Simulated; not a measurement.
```xyz
8
Lattice="5.2054 0.0000 0.0000 0.0000 0.0000 -5.2054 0.0000 5.2054 0.0000" Properties=species:S:1:pos:R:3 pbc="T T T"
Ir    2.6027    0.0000   -2.6027
Ir    0.0000    2.6027   -2.6027
Ir    0.0000    0.0000    0.0000
Ir    2.6027    2.6027    0.0000
O     1.3013    1.3013   -3.9040
O     3.9040    3.9040   -3.9040
O     3.9040    1.3013   -1.3013
O     1.3013    3.9040   -1.3013
```

Space group F-43m; started from the zinc blende prototype, which need not be the ambient phase; computed pressure about −25 GPa in this cell; the program warned that a starting moment wasn't kept; spin-polarised, but the moments vanished.

Computed with DFT PBE, scalar-relativistic, plane waves, PAW.

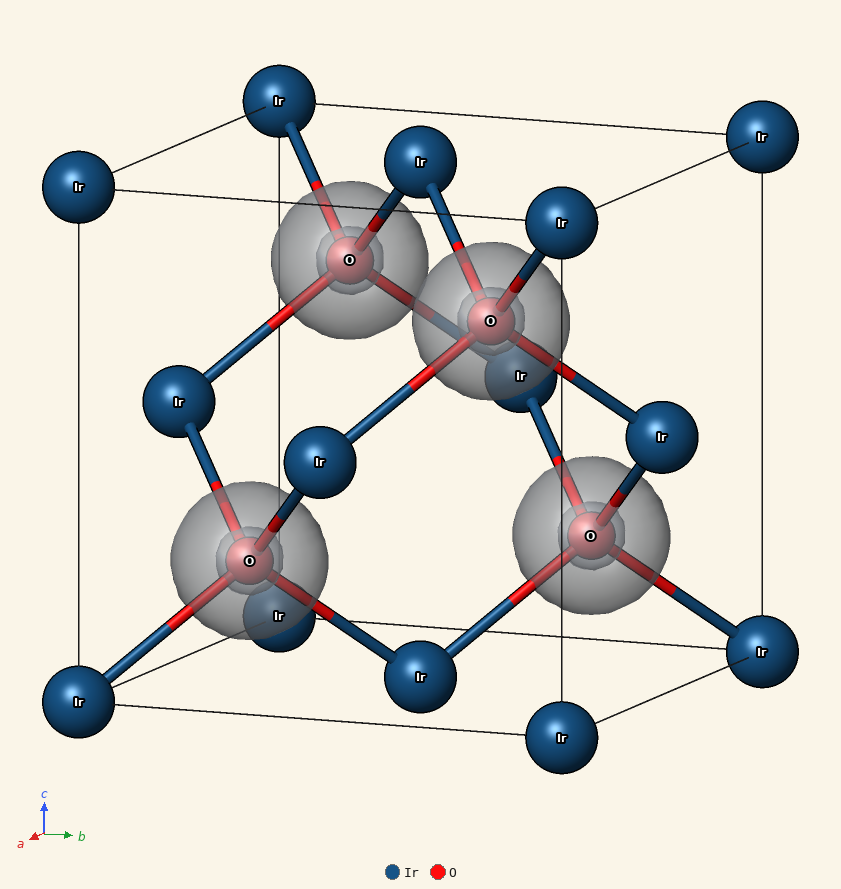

IrO. Isosurface of the ELF at 0.7 (grey), seen slightly off an axis. Only the valence region is drawn (cores and ρ < 0.01 e/Å³ removed). Sticks mark near contacts.

Core electrons are frozen (PAW), and the valence fields are smoothed inside the atomic spheres.

What do the ELF domains correspond to?

Answer. The surface consists of four regions wrapped around O (the valence shell of each), counted in one cell of 8 atoms. Any copies at cell faces, edges or corners count once. Along the contacts the grid gives the following. Ir–O (2.25 Å): the ELF peaks at about 0.85 in the valence shell of O, 0.6 Å from its nucleus, and drops to about 0.20 between the two atoms: no shared electron pair shows on this line.

Does the calculation make it a metal, or give it a gap?

Answer. It has no gap at the Fermi level in this calculation; for some compounds with open d or f shells that is a failure of the functional, or of the magnetic order tried, and not a property.

Timing: a run of the PBE single point behind this (2 atoms in its input) took 34 s of wall time on one thread of Intel Xeon Platinum 8488C (Sapphire Rapids), with a peak memory of 0.76 GiB. The command was `dft run input.yaml --threads 1 --pin off --max-ram 2560MiB --backend cpu --events-out ev --progress --plain --runs-dir out`. The host was shared with other jobs. The program was a development build.
